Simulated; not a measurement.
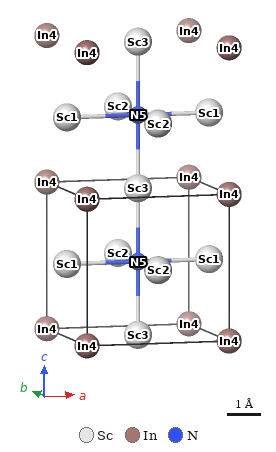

Solid Sc₃InN (a generated structure, set up in Pm-3m), before the relaxation. Style: ball-and-stick. Shown: the cell of the calculation, repeated 1 × 1 × 2 with one cell outlined, slightly off an axis.

Method: DFT PBE, scalar-relativistic, plane waves, PAW.

The input:
```yaml
crystal:
  lattice:
    - [4.5540299329, 0.0, 0.0]
    - [0.0, 4.5540299329, 0.0]
    - [0.0, 0.0, 4.5540299329]
  atoms:
    - { symbol: Sc, position: [0.0, 0.5, 0.5] }
    - { symbol: Sc, position: [0.5, 0.0, 0.5] }
    - { symbol: Sc, position: [0.5, 0.5, 0.0] }
    - { symbol: In, position: [0.0, 0.0, 0.0] }
    - { symbol: "N", position: [0.5, 0.5, 0.5] }
basis:
  ecutwfc: 420
kpoints:
  mp_grid: { grid: [8, 8, 8] }
hamiltonian:
  xc: pbe
scf:
  occupations: { method: gaussian, width: 0.05 }
output:
  forces: true
  stress: true
  eigenvalues: true
relax:
  adjacent_minimum: "off"
  f_tol: 0.01
  max_steps: 50
  cell: { stress_tol: 0.1 }
```

Launched with:
```bash
dft run input.yaml --threads 8 --pin off --max-ram 14336MiB --backend cpu --events-out ev --progress --plain --runs-dir out
```

Question: Predict the outcome.

Answer: The atoms keep their places relative to the cell (all moves are under 0.005 Å). Cell: a = b = c 4.554 → 4.470 Å (−1.8 %). Volume −5.4 %. Some distances before and after: Sc1–Sc2 3.220 → 3.161 Å, Sc1–N5 2.277 → 2.235 Å. The space group stays Pm-3m (No. 221). After 3 accepted moves (4 points after the start) the energy has fallen by 17.9 meV per atom. All forces vanish by symmetry, so only the cell relaxes. Pressure: −5.27 GPa at the start and −0.05 GPa at the end. The SCF was repeated once at an unchanged geometry on a basis and grid sized afresh for the cell, which shifted the energy by 0.6 meV per atom at most.

Step by step:

```json
{"step": "0", "E − E(0), meV/atom": "0.00", "pressure, GPa": "-5.27", "volume, Å³/atom": "18.889", "note": ""}
{"step": "1", "E − E(0), meV/atom": "-14.16", "pressure, GPa": "3.15", "volume, Å³/atom": "17.369", "note": ""}
{"step": "2", "E − E(0), meV/atom": "-18.43", "pressure, GPa": "-0.26", "volume, Å³/atom": "17.908", "note": ""}
{"step": "3", "E − E(0), meV/atom": "-18.51", "pressure, GPa": "-0.01", "volume, Å³/atom": "17.865", "note": ""}
{"step": "4", "E − E(0), meV/atom": "-17.87", "pressure, GPa": "-0.05", "volume, Å³/atom": "17.865", "note": "same geometry, new basis"}
```

Final geometry:

```
Sc In N
1.0
     4.47017    0.00000    0.00000
     0.00000    4.47017    0.00000
     0.00000    0.00000    4.47017
Sc In N
3 1 1
Cartesian
  0.0000 2.2351 2.2351
  2.2351 0.0000 2.2351
  2.2351 2.2351 0.0000
  0.0000 0.0000 0.0000
  2.2351 2.2351 2.2351
```

After the run, drawn alike:

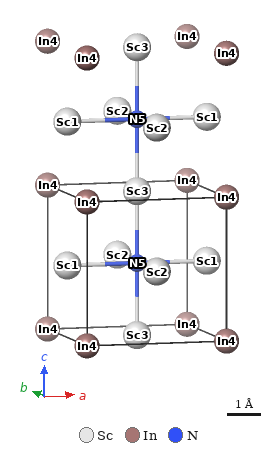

Cost: the PBE cell relaxation behind this (5 atoms in its input) took 5.2 s (wall time) on 8 threads of Arm Neoverse V1, with a peak memory of 0.57 GiB. The host was shared, so the time is rough. The program was a development build.
